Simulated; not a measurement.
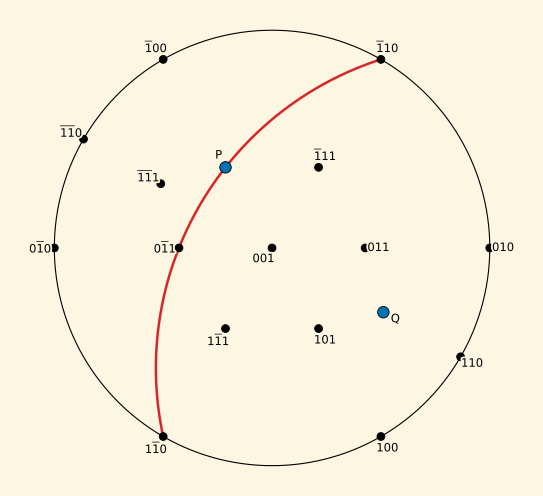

Stereographic projection of plane normals (upper hemisphere) centred on (0 0 1). Crystal: ThGe2, coordinates from a relaxation at fixed volume with DFT PBE, scalar-relativistic, plane waves, PAW; the starting structure was generated, so it need not be a known form of this composition. The drawing is computed from the coordinates (standard cell, symmetry found to 0.002 Å).

a = 4.448 Å, b = 4.448 Å, c = 4.031 Å, α = 90.00°, β = 90.00°, γ = 120.00°.

> Index the poles marked P, Q.

P is (−1 0 1), in four indices (−1 0 1 1), 46.3° from the centre; Q is (1 1 1), in four indices (1 1 −2 1), 61.1° from the centre.

> Which zone does the coloured great circle trace?

The zone [1 1 1]: its poles satisfy h + k + l = 0.

> What is the angle between the normals of (1 1 1) and (0 −1 0), and what are their d_hkl = 1/|g|?

139.3°; d = 1.947 Å and 3.853 Å.

Run time: a run of the PBE fixed-volume relaxation behind this (3 atoms in its input) took 35 s (wall time) on 2 threads (processor not recorded). The program was a development build.
